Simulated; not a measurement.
System: rocksalt LiF, space group Fm-3m, 2 atoms in the primitive cell, relaxed with r2SCAN; unstrained, cubic a = 3.990 Å. All lengths are scaled by the strain listed; symmetry fixes the atoms. Points keep the names and reduced coordinates of the unstrained primitive cell. PBE, built-in PAW set, no spin polarisation, no spin-orbit coupling, 10×10×10 k mesh, 420 eV cutoff, Fermi-Dirac smearing of 0.02 eV.

At 0 % the lowest conduction levels at the points plotted lie 9.35 eV (Γ) and 10.95 eV (L) above the valence top at Γ.

**How does each level move from −3 % to +5.81 %?**

Γ falls by 2.30 eV and L falls by 1.37 eV. Straight lines through the points have slopes of −261 at Γ and −155 at L (meV for each 1 % of strain). The points bend away from straight lines by up to 0.06 eV, so these are means over the range. The lowest is the one at Γ, over the whole range, so among these points the gap stays direct.

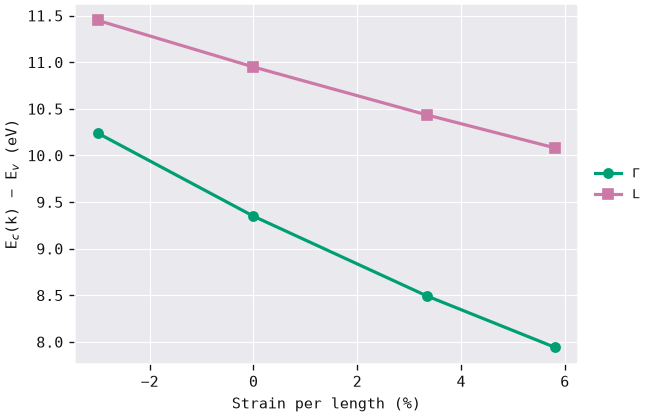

Lowest conduction level at each named k point, counted from the valence-band top at Γ. The names follow the standardised cell of this lattice; in reduced coordinates of the cell that was run, L is (0.5, 0.5, 0.5).

| strain | Γ (eV) | L (eV) |
| --- | --- | --- |
| −3 % | 10.24 | 11.45 |
| 0 % | 9.35 | 10.95 |
| +3.35 % | 8.49 | 10.43 |
| +5.81 % | 7.94 | 10.08 |

LDA, GGA and most meta-GGA functionals understate gaps.

Cost: 4 timed runs behind this (PBE single point; inputs of 2 atoms) took 0.29 to 0.79 s of wall time each, on 2 to 4 threads of Arm Neoverse N1 or Arm Neoverse V1 (where recorded). Launch command of the longest: `dft run input.yaml --threads 2 --pin off --max-ram 2211MiB --backend cpu --events-out ev --progress --plain --runs-dir out`. Some hosts were shared with other jobs. The program was a development build.
